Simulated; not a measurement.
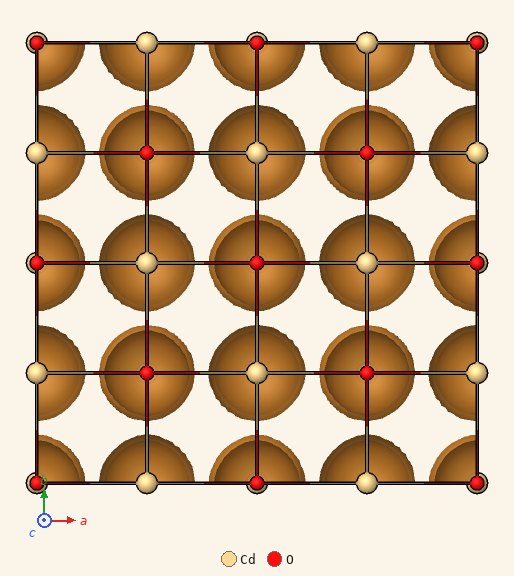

CdO. Isosurface of the valence charge density (pseudo) at 0.5 e/Å³ (orange), seen along the c axis. Sticks mark near contacts.

Space group Fm-3m; a structure generated by program, which may or may not match a known phase.

Computed with DFT PBE, scalar-relativistic, plane waves, PAW.

Core electrons are frozen (PAW), and the valence fields are smoothed inside the atomic spheres.

Input file:

```
crystal:
  lattice:
    - [0.0, 2.3836688924, 2.3836688924]
    - [2.3836688924, 0.0, 2.3836688924]
    - [2.3836688924, 2.3836688924, 0.0]
  atoms:
    - { symbol: Cd, position: [0.5, 0.5, 0.5] }
    - { symbol: O, position: [0.0, 0.0, 0.0] }
basis:
  ecutwfc: 420
kpoints:
  mp_grid: { grid: [20, 20, 20] }
  band_path:
    path:
      - [[0.0, 0.0, 0.0], [0.5, 0.0, 0.5], [0.625, 0.25, 0.625]]
      - [[0.375, 0.375, 0.75], [0.0, 0.0, 0.0], [0.5, 0.5, 0.5], [0.5, 0.25, 0.75], [0.5, 0.0, 0.5]]
    npoints: 14
hamiltonian:
  xc: pbe
scf:
  occupations: { method: gaussian, width: 0.1 }
  n_extra_bands: 6
output:
  forces: true
  stress: true
  eigenvalues: true
  populations: true
  dos: { projected: true, de: 0.02, nscf_kmesh: { grid: [24, 24, 24] } }
  bader: true
  write_density: true
  write_potential: true
  elf: true
  volumetric_format: npy
```

Command:

```sh
dft run input.yaml --threads 1 --pin off --max-ram 2048MiB --backend cpu --events-out ev --progress --plain --runs-dir out
```

Below, planes, directions and counts refer to the conventional cell (a = 4.77 Å, b = 4.77 Å, c = 4.77 Å, α = 90.00°, β = 90.00°, γ = 90.00°).

Question: How is the density connected at this value?

Answer: At this value the density breaks into separate islands; it holds about 85 % of the electrons treated as valence (semicore included). It bridges none of the near contacts. It is pinched off along the shortest Cd–O (2.38 Å) contacts. On the grid the lowest density along these lines, outside the cores, is 0.32 e/Å³ (Cd–O, 2.38 Å).

Question: How much charge does the calculation move between the atoms?

Answer: Electrons move from Cd towards O. Bader charges: Cd +1.17 and O −1.17 e.

Cost: the PBE single point behind this (2 atoms in its input) took 22 s of wall time on one thread of Arm Neoverse V1, with a peak memory of 0.39 GiB. The host was shared, so the time is rough. The program was a development build.
